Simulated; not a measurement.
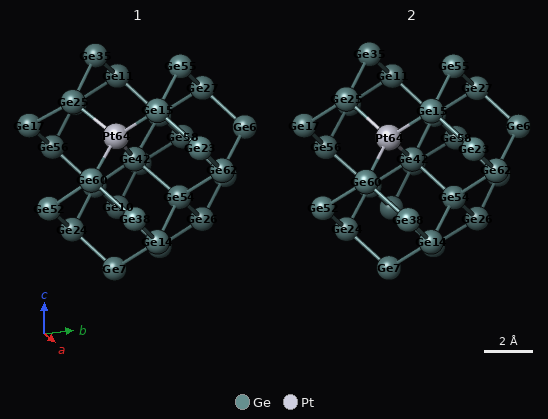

Two geometries of a defect cell of composition Ge63Pt (cell charge −1), drawn at one scale. One is the start of a relaxation, the other its converged end. Style: ball-and-stick. Shown: the atoms within 5.0 Å of the atom that moves most (axes of the cell of the calculation (origin shifted)), slightly off an axis.

The calculation used DFT, PBEsol, PAW, plane waves. Settings: plane-wave cutoff 420 eV; k-point mesh 1 × 1 × 1; mesh shifted by (0.25, 0.25, 0.25); collinear spin; atoms relaxed in a fixed cell; force threshold 0.03 eV/Å; at most 80 steps.

Q: Which one is relaxed?

A: Structure 1 is the relaxed one. A Ge atom moves most: 0.17 Å roughly along −b. Largest moves by element: Ge 0.17 Å, Pt 0.08 Å. The cell stays as it was. Some distances before and after: Ge–Ge 2.418 → 2.506 Å, Ge–Pt 2.477 → 2.393 Å, Ge–Pt 2.454 → 2.381 Å, Ge–Ge 2.488 → 2.433 Å. Among the angles between lasting bonds that change: Ge–Ge–Pt 108.6° → 116.5°, Ge–Pt–Ge 107.8° → 113.2°, Ge–Ge–Ge 110.4° → 105.5°. After 3 geometry steps the energy has fallen by 0.658 eV per cell of the calculation. The largest force component goes from 1.3 to 0.016 eV/Å. Cost: 15 s on 1 × NVIDIA GB300 Max-Q with 8 threads of Arm Neoverse-V2, peak memory 2.4 GiB.

Limits of the set-up: the cell is charged, on a uniform background, and energies carry no finite-size correction.
